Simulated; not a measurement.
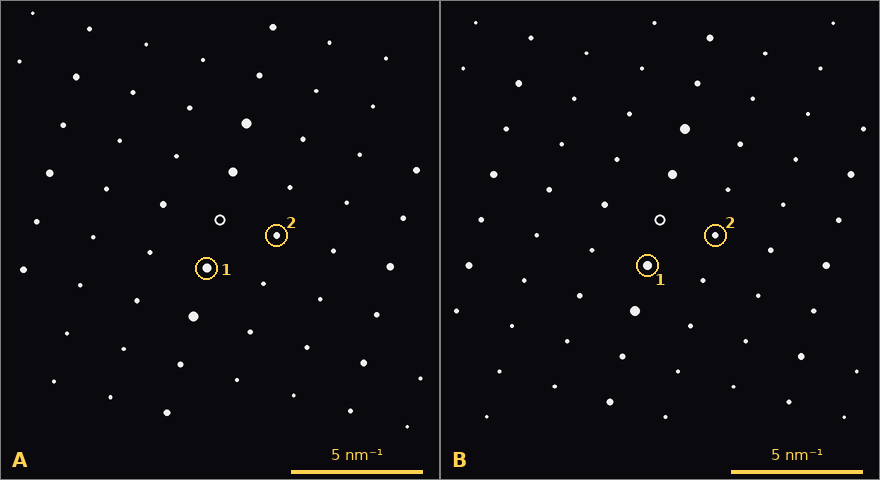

Kinematic electron diffraction patterns (120 kV, B = 0.5 Å², same scale) along [110] of the run's own cell, for the start and the end of one relaxation of ZrBr3 with the program, DFT PBE, scalar-relativistic, plane waves, PAW. k mesh 12×12×8. The start is a generated model structure, and the relaxation ends in the nearest stationary point of its symmetry, not necessarily the ground state. Spot 1 is 0 0 -1 and spot 2 is -1 1 0 in both.

Start structure:

```
CELL_PARAMETERS angstrom
5.26433 0.00000 0.00000
-2.63217 4.55905 0.00000
0.00000 0.00000 5.55596
ATOMIC_POSITIONS crystal
Zr 0.00000 0.00000 0.00000
Br 0.00000 0.00000 0.50000
Br 0.33333 0.66667 0.00000
Br 0.66667 0.33333 0.00000
```

> Which pattern belongs to the start structure, and which to the relaxed one?

B is the start: its cell gives d(1) = 5.556 Å, d(2) = 4.559 Å and an angle of 90.0°. A is the relaxed structure, with d(1) = 5.242 Å (-5.7 %), d(2) = 4.455 Å (-2.3 %) and 90.0°.

> Summarise the relaxation behind the change.

The volume changed by -9.9 % to 30.03 Å³ an atom; the fractional coordinates hardly changed; the space group stayed P6/mmm (No. 191); the free energy fell by 52 meV an atom. Relaxed cell: a = 5.144 Å, b = 5.144 Å, c = 5.242 Å, α = 90.00°, β = 90.00°, γ = 120.00°.

The PBE cell relaxation behind this (4 atoms in its input) took 85 s on one thread of Arm Neoverse V1, with a peak memory of 0.52 GiB. Command: `dft run input.yaml --threads 1 --pin off --max-ram 2560MiB --backend cpu --events-out ev --progress --plain --runs-dir out`. The host was shared with other jobs. The program was a development build.
